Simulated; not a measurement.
# GdAg2Si2: single-point calculation (part 1 of 2)

System: GdAg2Si2 (I4/mmm, 20 atoms in the cell).
Method: DFT PBE, scalar-relativistic, plane waves, PAW, spin-polarised.

The structure was built on a prototype by a generator; it need not be a known phase. It belongs to a series of runs on one base structure; here: the perfect crystal in a cell of 20 atoms. Figures and captions count atoms from 1; the log counts them from 0 in places.

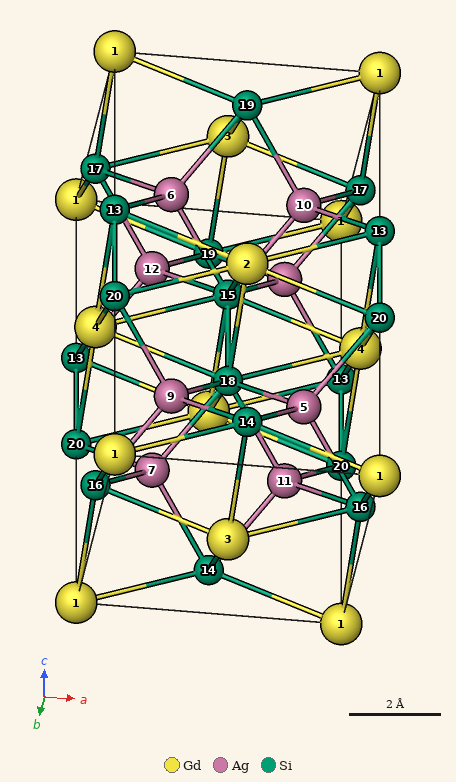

Fig. 1: The structure as given in the input (ball-and-stick view of the cell of the calculation, seen at an oblique angle; atoms are numbered from 1 in the order of the input). An atom can appear more than once, as a periodic image.

Key numbers

| quantity | value |
| --- | --- |
| outcome | converged |
| space group (tolerance 0.01 Å) | I4/mmm (139) |
| electrons treated | 256 |
| free energy | −103148.2346 eV |
| Fermi energy | 13.978 eV |
| gap on the k-point mesh | none (metallic) |
| net moment of the cell | 28.00 μB |
| integrated absolute moment | 28.62 μB |
| pressure | 0.11 GPa |
| largest force (length of the vector) | 0.023 eV/Å |
| hardware | 8 threads of Arm Neoverse V2, 24 GiB of memory available, shared host |
| wall time | 7.1 s (CPU time 53 s) |
| peak memory | 1.7 GiB |

Remarks

The electronic state found may not be the lowest one.

Input file
```yaml
crystal:
  lattice:
    - [4.1896620582, -4.1896620582, 0.0]
    - [-4.1896620582, -4.1896620582, 0.0]
    - [0.0, 0.0, -10.7520405883]
  atoms:
    - { symbol: Gd, position: [0.0, 0.0, 0.0], spin: 7.64 }
    - { symbol: Gd, position: [0.5, 0.0, 0.5], spin: 7.64 }
    - { symbol: Gd, position: [0.5, 0.5, 0.0], spin: 7.64 }
    - { symbol: Gd, position: [0.0, 0.5, 0.5], spin: 7.64 }
    - { symbol: Ag, position: [0.75, 0.25, 0.25] }
    - { symbol: Ag, position: [0.25, 0.25, 0.75] }
    - { symbol: Ag, position: [0.25, 0.75, 0.25] }
    - { symbol: Ag, position: [0.75, 0.75, 0.75] }
    - { symbol: Ag, position: [0.25, 0.25, 0.25] }
    - { symbol: Ag, position: [0.75, 0.25, 0.75] }
    - { symbol: Ag, position: [0.75, 0.75, 0.25] }
    - { symbol: Ag, position: [0.25, 0.75, 0.75] }
    - { symbol: Si, position: [0.0, 0.0, 0.6071651753] }
    - { symbol: Si, position: [0.5, 0.0, 0.1071651753] }
    - { symbol: Si, position: [0.5, 0.5, 0.6071651753] }
    - { symbol: Si, position: [0.0, 0.5, 0.1071651753] }
    - { symbol: Si, position: [0.0, 0.5, 0.8928348247] }
    - { symbol: Si, position: [0.5, 0.5, 0.3928348247] }
    - { symbol: Si, position: [0.5, 1.0, 0.8928348247] }
    - { symbol: Si, position: [0.0, 1.0, 0.3928348247] }
basis:
  ecutwfc: 420
  xc_grid: 2
kpoints:
  mp_grid: { grid: [4, 4, 2], shift: [0.5, 0.5, 0.5] }
hamiltonian:
  xc: pbe
scf:
  occupations: { method: gaussian, width: 0.05 }
  lower_state_search: "off"
output:
  forces: true
  stress: true
  eigenvalues: true
  populations: true
  hubbard: { sites: [{ species: Gd, l: f }] }
  write_density: true
  write_potential: true
  elf: true
  volumetric_format: npy
magnetization:
  spin_polarized: true
```

Launch command:
```bash
dft run input.yaml --threads 8 --pin off --max-ram 14336MiB --backend cpu --events-out ev --progress --plain --runs-dir out
```

Log
```
Gd: projections on atomic orbitals take those of the free atom [Kr 4d10] 4f7 5s2 5p6 5d1 6s2, of charge +0.00 (hamiltonian.pseudopotentials.projection_atoms); the dataset's partial waves leave at most 2.5e-4 of an orbital's norm unspanned inside its sphere
Engine: dft, aarch64-unknown-linux-gnu
Pseudopotentials: kind: paw
Pseudopotential: Gd, paw, valence charge 18, recommended cutoff 420 eV (normal), Gd.paw
Pseudopotential: Ag, paw, valence charge 19, recommended cutoff 420 eV (normal), Ag.paw
Pseudopotential: Si, paw, valence charge 4, recommended cutoff 420 eV (normal), Si.paw
Functional definition: PBE
  parameter kappa = 0.804
  parameter beta = 0.06672455060314922
  exchange = pbe_x(kappa = kappa, mu = beta*pi^2/3)
  correlation = pbe_c(beta = beta)
Crystal: 20 atoms, lattice volume = 377.467 Å³
Basis set: ecut = 420 eV, 7379 PW (Γ), exchange–correlation on 80×80×144 points (8 copies of the dense FFT grid, shifted against one another)
Bands: 172, of which v1, the nominal top of the filled ones, is band 128 counted from 1 (127 counted from 0)
Symmetry: 64 space group operations
Space group: I4/mmm (ITA 139), of the structure as read, at distance tolerance 7.2e-5 Å
Magnetic group: BNS 139.531 (UNI 1191), of the structure as read, at distance tolerance 7.2e-5 Å
k-points: 3 of 32
Non-local potential: Gd, projectors of the file, l = 0: 3, l = 1: 2, l = 2: 2, l = 3: 3
Non-local potential: Ag, projectors of the file, l = 0: 3, l = 1: 2, l = 2: 2, l = 3: 1
Non-local potential: Si, projectors of the file, l = 0: 2, l = 1: 2, l = 2: 2
PAW form: soft (Blöchl's): semilocal exchange-correlation on the pseudo side does not see the compensation charge
PAW one-centre angular grid: Gd, 590 points (default); XC on 64 Gauss nodes
PAW one-centre angular grid: Ag, 590 points (default); XC on 64 Gauss nodes
PAW one-centre angular grid: Si, 110 points (default); XC on 64 Gauss nodes
Initial density: superposition of atomic densities (chi_scale 0.1, normalization cell, long waves kept (reshape's long-wave potential 0.00 eV rms))
Starting moments: Σ|m| = 30.56 μB on 4 of 20 sites
Initial wavefunctions: pseudopotential atomic-orbital guess
Functional: x = pbe(κ = 0.804, μ = 0.2195149727645171), c = pbe(β = 0.06672455060314922)
SCF iter   1: F=—  HF=-103191.967387 eV  |F-HF|=—  |Δ(HF+E_count)|=         —  Δρ=4.85e-1 (↑2.09e-1 ↓4.85e-1)  dr2=2.48e3  dr2_m=1.07e2  M=4.695 μB ∫|m|=5.024 μB  β_m=0.03  ethr=3.10e-3  ⟨swp⟩=5.8  Hψ=3759  notcnv=0  defer=9
Mixer restart at iter 1: flushing history
preconditioner: auto → Kerker (q_TF=auto, 2.557 Å⁻¹)  [metal: Δε(μ)=0.059 eV  Ē_g=8.169 eV  σ=0.050 eV  W_gap=0.49  n_scr=108 (ndim 8)  ℏωp=25.9 eV  f_vac=0.000  D(μ)=43.63/eV (n_scr^D=610)]
spin=Collinear: Kerker preconditioning applied to the charge; magnetization (m = ρ↑ − ρ↓) channel mixes plain (no charge-response kernel on spin).
SCF iter   2: F=—  HF=-103162.227894 eV  |F-HF|=—  |Δ(HF+E_count)|=    2.97e1  Δρ=1.45e-1 (↑1.45e-1 ↓1.28e-1)  dr2=2.10e2  dr2_m=4.08e1  M=26.459 μB ∫|m|=27.210 μB  β_m=0.30  ethr=3.10e-3  ⟨swp⟩=3.5  Hψ=1948  notcnv=0  defer=150
SCF iter   3: F=—  HF=-103179.945737 eV  |F-HF|=—  |Δ(HF+E_count)|=    1.77e1  Δρ=4.77e-1 (↑1.52e-1 ↓4.77e-1)  dr2=1.81e3  dr2_m=1.14e2  M=3.214 μB ∫|m|=3.713 μB  β_m=0.03  ethr=3.10e-3  ⟨swp⟩=3.5  Hψ=2457  notcnv=0  defer=145
Mixer restart at iter 3: flushing history
SCF iter   4: F=—  HF=-103150.141819 eV  |F-HF|=—  |Δ(HF+E_count)|=    2.98e1  Δρ=1.21e-1 (↑1.21e-1 ↓5.76e-2)  dr2=1.09e2  dr2_m=1.78e1  M=23.450 μB ∫|m|=23.824 μB  β_m=0.49  ethr=3.10e-3  ⟨swp⟩=2.8  Hψ=1986  notcnv=0  defer=156
Mixer restart at iter 4: flushing history
SCF iter   5: F=—  HF=-103148.955479 eV  |F-HF|=—  |Δ(HF+E_count)|=    1.19e0  Δρ=1.28e-1 (↑8.21e-2 ↓1.28e-1)  dr2=2.00e1  dr2_m=3.70e1  M=28.382 μB ∫|m|=29.309 μB  β_m=0.33  ethr=3.10e-3  ⟨swp⟩=3.5  Hψ=1921  notcnv=0  defer=153
Mixer restart at iter 5: flushing history
SCF iter   6: F=—  HF=-103145.953000 eV  |F-HF|=—  |Δ(HF+E_count)|=    3.00e0  Δρ=9.01e-2 (↑5.63e-2 ↓9.01e-2)  dr2=1.51e1  dr2_m=1.76e1  M=28.127 μB ∫|m|=29.130 μB  β_m=0.63  ethr=3.10e-3  ⟨swp⟩=2.2  Hψ=1437  notcnv=0  defer=148
Mixer restart at iter 6: flushing history
SCF iter   7: F=—  HF=-103142.498111 eV  |F-HF|=—  |Δ(HF+E_count)|=    3.45e0  Δρ=3.58e-2 (↑2.31e-2 ↓3.58e-2)  dr2=9.64e0  dr2_m=2.33e0  M=27.745 μB ∫|m|=28.482 μB  β_m=1.00  ethr=3.10e-3  ⟨swp⟩=2.5  Hψ=1631  notcnv=0  defer=148
SCF iter   8: F=—  HF=-103142.851625 eV  |F-HF|=—  |Δ(HF+E_count)|=   3.54e-1  Δρ=1.80e-2 (↑9.04e-3 ↓1.80e-2)  dr2=3.56e0  dr2_m=1.30e-1  M=28.015 μB ∫|m|=28.756 μB  β_m=0.30  ethr=3.10e-3  ⟨swp⟩=2.0  Hψ=1301  notcnv=0  defer=148
Mixer restart at iter 8: flushing history
spin-set hold released at iteration 8 (site moments contracting): the magnetisation degrees of freedom join the quasi-Newton model from the next iteration; the mixer history was flushed
SCF iter   9: F=—  HF=-103145.639877 eV  |F-HF|=—  |Δ(HF+E_count)|=    2.79e0  Δρ=7.74e-3 (↑6.32e-3 ↓7.74e-3)  dr2=1.78e0  dr2_m=1.49e-2  M=27.991 μB ∫|m|=28.454 μB  β_m=0.61  ethr=1.39e-3  ⟨swp⟩=2.5  Hψ=1438  notcnv=0  defer=148
SCF iter  10: F=—  HF=-103149.536497 eV  |F-HF|=—  |Δ(HF+E_count)|=    3.90e0  Δρ=1.84e-2 (↑1.06e-2 ↓1.84e-2)  dr2=3.11e0  dr2_m=6.48e-2  M=28.131 μB ∫|m|=28.924 μB  β_m=0.48  ethr=6.95e-4  ⟨swp⟩=4.2  Hψ=2110  notcnv=0  defer=146
SCF iter  11: F=—  HF=-103148.327337 eV  |F-HF|=—  |Δ(HF+E_count)|=    1.21e0  Δρ=7.60e-3 (↑1.79e-3 ↓7.60e-3)  dr2=3.84e-1  dr2_m=3.66e-2  M=28.015 μB ∫|m|=28.773 μB  β_m=0.74  ethr=6.95e-4  ⟨swp⟩=4.0  Hψ=2039  notcnv=0  defer=146
SCF iter  12: F=—  HF=-103148.241937 eV  |F-HF|=—  |Δ(HF+E_count)|=   8.54e-2  Δρ=1.27e-3 (↑8.65e-4 ↓1.27e-3)  dr2=3.96e-2  dr2_m=3.15e-4  M=28.002 μB ∫|m|=28.657 μB  β_m=0.87  ethr=1.50e-4  ⟨swp⟩=2.3  Hψ=1535  notcnv=0  defer=148
SCF iter  13: F=—  HF=-103148.239130 eV  |F-HF|=—  |Δ(HF+E_count)|=   2.81e-3  Δρ=2.99e-3 (↑3.06e-4 ↓2.99e-3)  dr2=4.10e-2  dr2_m=7.73e-3  M=28.000 μB ∫|m|=28.557 μB  β_m=0.93  ethr=1.55e-5  ⟨swp⟩=2.2  Hψ=1549  notcnv=0  defer=148
SCF iter  14: F=—  HF=-103148.236397 eV  |F-HF|=—  |Δ(HF+E_count)|=   2.73e-3  Δρ=1.22e-3 (↑1.34e-4 ↓1.22e-3)  dr2=8.60e-3  dr2_m=1.18e-3  M=28.000 μB ∫|m|=28.576 μB  β_m=0.91  ethr=1.55e-5  ⟨swp⟩=2.0  Hψ=970  notcnv=0  defer=148
SCF iter  15: F=—  HF=-103148.234898 eV  |F-HF|=—  |Δ(HF+E_count)|=   1.50e-3  Δρ=2.95e-4 (↑1.04e-4 ↓2.95e-4)  dr2=3.84e-4  dr2_m=6.83e-5  M=28.000 μB ∫|m|=28.609 μB  β_m=0.86  ethr=3.36e-6  ⟨swp⟩=2.2  Hψ=1453  notcnv=0  defer=148
SCF iter  16: F=—  HF=-103148.234819 eV  |F-HF|=—  |Δ(HF+E_count)|=   7.88e-5  Δρ=1.53e-4 (↑3.43e-5 ↓1.53e-4)  dr2=9.56e-5  dr2_m=1.79e-5  M=28.000 μB ∫|m|=28.609 μB  β_m=0.85  ethr=1.50e-7  ⟨swp⟩=2.0  Hψ=1357  notcnv=0  defer=148
SCF iter  17: F=—  HF=-103148.234637 eV  |F-HF|=—  |Δ(HF+E_count)|=   1.82e-4  Δρ=1.74e-5 (↑9.43e-6 ↓1.74e-5)  dr2=3.27e-6  dr2_m=1.24e-7  M=28.000 μB ∫|m|=28.605 μB  β_m=0.93  ethr=3.73e-8  ⟨swp⟩=2.0  Hψ=1450  notcnv=0  defer=148
SCF iter  18: F=—  HF=-103148.234637 eV  |F-HF|=—  |Δ(HF+E_count)|=   1.79e-8  Δρ=3.01e-6 (↑2.40e-6 ↓3.01e-6)  dr2=1.14e-7  dr2_m=5.70e-9  M=28.000 μB ∫|m|=28.605 μB  β_m=0.96  ethr=1.28e-9  ⟨swp⟩=2.0  Hψ=1430  notcnv=0  defer=148
SCF iter  19: F=-103148.234637 eV  HF=-103148.234637 eV  |F-HF|=1.69e-8  |Δ(HF+E_count)|=   2.08e-8  Δρ=1.48e-6 (↑4.78e-7 ↓1.48e-6)  dr2=1.73e-8  dr2_m=1.21e-9  M=28.000 μB ∫|m|=28.605 μB  ethr=3.91e-11  ⟨swp⟩=15.5  Hψ=7594  notcnv=0
SCF 1 converged in 19 iterations: F = -103148.234637 eV  dr2 = 1.73e-8
  greatest PAW one-centre occupation: 1.001 electrons in one spin orbital (limit 2), on the Ag atom at site 11 (counted from 0), in its partial waves of l = 0
```

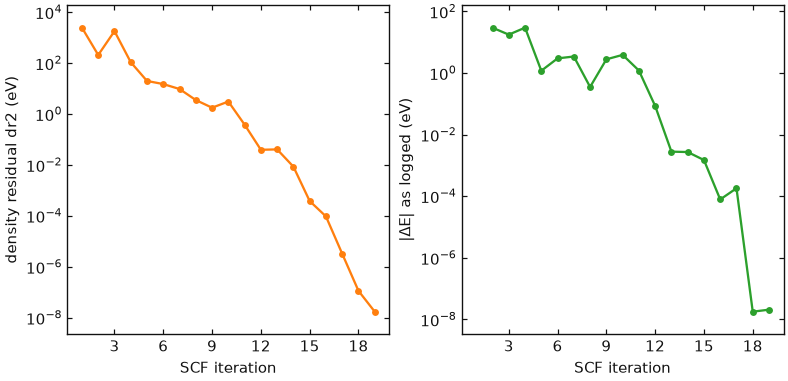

Fig. 2: Convergence of the self-consistent field: density residual dr2 and size of the energy change against the SCF iteration. The residual comes down, with one marked jump up, by a factor of about 9, at step 3.

```
SCF converged after 19 iterations
Magnetization: 28.0003 μB (142.0001 up, 113.9999 down)
Absolute magnetization: 28.6183 μB (∫|ρ↑−ρ↓|, with the PAW one-centre terms)
Spin contamination: 0.2295 ħ² per cell (⟨S²⟩ above its minimum at these occupations)
Per-site moments (μB) at R_I (Å): [(6.957109053329482, 1.3112246085407595), (6.95710905332948, 1.3112246085407597), (6.957109053329482, 1.3112246085407595), (6.95710905332948, 1.3112246085407597), (-0.0030021575829672297, 1.0714598157489519), (-0.003002157582967222, 1.0714598157489519), (-0.0030021575829672215, 1.0714598157489519), (-0.0030021575829672063, 1.0714598157489519), (-0.0030021575829672345, 1.0714598157489519), (-0.0030021575829672236, 1.0714598157489519), (-0.0030021575829672228, 1.0714598157489519), (-0.0030021575829672314, 1.0714598157489519), (-0.01861891062548529, 0.9506015594442552), (-0.018618910625485114, 0.9506015594442552), (-0.018618910625485294, 0.9506015594442552), (-0.018618910625485215, 0.9506015594442552), (-0.01861891062548608, 0.9506015594442552), (-0.01861891062548487, 0.9506015594442552), (-0.01861891062548623, 0.9506015594442552), (-0.01861891062548489, 0.9506015594442552)]
Free energy (F): -103148.234637 eV
Harris-Foulkes:  -103148.234637 eV  (|F-HF|=1.69e-8)
Internal energy: -103148.234527 eV  (E = F + TS)
E sigma→0 (E₀):  -103148.234582 eV
Entropy (-TS):   -0.000110 eV (-0.006 meV/atom)
Fermi energy:    13.978145 eV
--- Per-component energies (eV) ---
  E_band       = -2260.509028
  E_kinetic    = 6143.716396
  E_local      = -32293.598559  (includes V_loc(G=0)·N_el)
  E_nonlocal   = 1993.047715
  E_hartree    = 14439.844846
  E_xc         = -2861.767716
  E_vxc        = -3277.006562  (∫ρ·V_xc dr)
  E_paw        = -61104.465266  (= ΣΔE_a)
  E_vpaw       = -3706.363304  (= ΣTr[D̂ρ^β])
  E_aug_tail   = 0.002516  (compensation charges beyond the density's cutoff)
  E_ewald      = -29465.014460
  E_smearing   = -0.000110  (= −TS)
  E_closure    = -0.000000  (closes the sum)
  Σ components = -103148.234637   (vs F -103148.234637, Δ=0.00e0)
--- Forces (eV/Å), atoms counted from 1 ---
  atom   1  Gd     0.00000000    -0.00000000     0.00000000
  atom   2  Gd     0.00000000    -0.00000000     0.00000000
  atom   3  Gd     0.00000000    -0.00000000     0.00000000
  atom   4  Gd     0.00000000    -0.00000000     0.00000000
  atom   5  Ag     0.00000000    -0.00000000     0.00000000
  atom   6  Ag     0.00000000     0.00000000     0.00000000
  atom   7  Ag    -0.00000000     0.00000000     0.00000000
  atom   8  Ag     0.00000000    -0.00000000    -0.00000000
  atom   9  Ag     0.00000000    -0.00000000    -0.00000000
  atom  10  Ag     0.00000000     0.00000000    -0.00000000
  atom  11  Ag     0.00000000     0.00000000     0.00000000
  atom  12  Ag    -0.00000000    -0.00000000    -0.00000000
  atom  13  Si     0.00000000     0.00000000    -0.02258317
  atom  14  Si     0.00000000     0.00000000    -0.02258317
  atom  15  Si     0.00000000    -0.00000000    -0.02258317
  atom  16  Si     0.00000000    -0.00000000    -0.02258317
  atom  17  Si     0.00000000     0.00000000     0.02258317
  atom  18  Si     0.00000000     0.00000000     0.02258317
  atom  19  Si    -0.00000000    -0.00000000     0.02258317
  atom  20  Si     0.00000000    -0.00000000     0.02258317
  max |Σ_I F_I| component: 1.64e-17 eV/Å
--- Stress (GPa, compression-positive) ---
       -0.012626      -0.000000      -0.000000
        0.000000      -0.012626      -0.000000
       -0.000000       0.000000       0.350440
  P = ⅓ Tr σ = 0.1084 GPa (1.084 kbar)
--- Band table (eV; the first three rows and the last of 6) ---
  k-point 0 ↑: bands = ["-78.8933", "-78.8933", "-78.8897", "-78.8897", "-78.8897", "-78.8897", "-78.8861", "-78.8861", "-42.3822", "-42.3822", "-42.3822", "-42.3822", "-42.3766", "-42.3766", "-42.3766", "-42.3766", "-42.3584", "-42.3583", "-42.3531", "-42.3531", "-42.3530", "-42.3530", "-42.3479", "-42.3479", "-42.3229", "-42.3229", "-42.3228", "-42.3228", "-42.3181", "-42.3181", "-42.3181", "-42.3181", "-31.2324", "-31.2323", "-31.2276", "-31.2276", "-8.7124", "-8.7077", "-8.7016", "-8.7016",
      "-8.6905", "-8.6905", "-8.6843", "-8.6843", "-8.6295", "-8.6291", "-8.6119", "-8.6116", "3.4862", "3.9435", "4.4611", "4.4611", "5.2368", "5.9214", "6.2538", "6.2538", "7.2435", "7.2710", "7.6361", "7.6361", "7.6597", "7.6682", "7.6682", "7.6689", "7.8054", "7.8198", "7.8639", "7.8757", "8.2471", "8.2471", "8.2534", "8.5477", "8.5477", "8.5876", "8.5876", "8.6296", "8.6296", "8.6479", "8.6538", "8.6538",
      "8.8639", "8.8772", "8.9364", "8.9590", "8.9625", "9.1060", "9.1060", "9.1252", "9.1252", "9.1661", "9.2764", "9.2764", "9.3132", "9.3245", "9.3245", "9.3294", "9.3329", "9.3372", "9.3372", "9.3442", "9.3499", "9.3499", "9.3550", "9.3609", "9.3623", "9.3645", "9.3675", "9.3711", "9.3742", "9.3745", "9.3745", "9.3848", "9.3848", "9.3858", "9.3959", "9.4132", "9.4132", "9.4700", "9.4797", "9.4832",
      "9.5855", "9.5855", "10.0031", "10.0141", "10.4172", "10.4172", "10.4745", "11.2286", "11.2286", "11.5752", "11.6392", "11.6392", "11.9830", "12.1122", "12.1122", "12.1432", "12.1432", "12.3180", "12.5213", "12.7495", "12.9766", "13.8712", "14.0807", "14.5246", "14.9397", "15.2335", "15.3531", "15.3531", "16.1618", "16.2721", "16.4417", "16.4417", "16.6076", "16.6747", "16.7821", "17.0365", "17.3242", "17.3242", "17.3987", "17.3987",
      "17.4504", "17.5545", "17.7200", "17.7200", "17.9017", "17.9706", "18.0915", "18.3644", "18.4640", "18.4640", "18.5942", "18.5942"]
```
